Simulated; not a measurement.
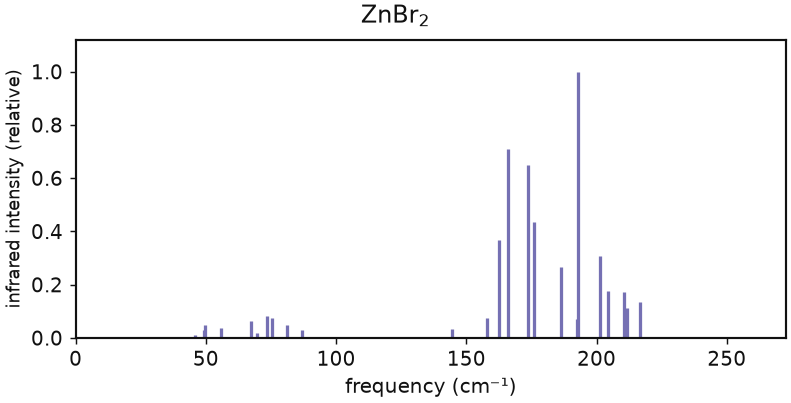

The figure shows the infrared spectrum of the zone-centre phonons for ZnBr₂, space group P2_1 (No. 4) (cell built by us, not taken from a database). The spectrum is scaled to its strongest line. These are zero-field (TO) frequencies; inactive modes don't show.

The given structure:
```
CELL_PARAMETERS angstrom
7.82524 0.00000 -0.01015
0.00000 6.60931 0.00000
-1.21159 0.00000 7.76977
ATOMIC_POSITIONS crystal
Zn 0.95658 0.22377 0.65207
Zn 0.04342 0.72377 0.34793
Zn 0.35923 0.02251 0.05427
Zn 0.64077 0.52251 0.94573
Br 0.11562 0.37548 0.44134
Br 0.88438 0.87548 0.55866
Br 0.11870 0.24766 0.94396
Br 0.67093 0.37060 0.66588
Br 0.32907 0.87060 0.33412
Br 0.88130 0.74766 0.05604
Br 0.60087 0.25972 0.15143
Br 0.39913 0.75972 0.84857
```

Calculation: infrared-active and silent optical phonons at the zone centre of an insulator with atoms at rest in the given cell, intensity summed over the level, zero macroscopic field, imaginary frequencies are negative; PAW. Level: PBE, no spin polarisation.

- wave cutoff: 420 eV
- k mesh: 4×4×4
- occupations: fixed
- pressure: 0 GPa

Which are the strongest infrared lines?

The strongest infrared line is at 192.7 cm⁻¹, followed by 165.9 (71 % of it), 173.7 (65 % of it) and 176.0 (44 % of it).

The PBE phonon run behind this took 4.1 min of wall time on 4 threads of AMD EPYC 9R45 (Zen 5), with a peak memory of 5 GiB. The command was `dft run input.yaml --threads 4 --pin off --max-ram 8192MiB --backend cpu --events-out ev --progress --plain --runs-dir out`. The host was shared with other jobs. The program was a development build.
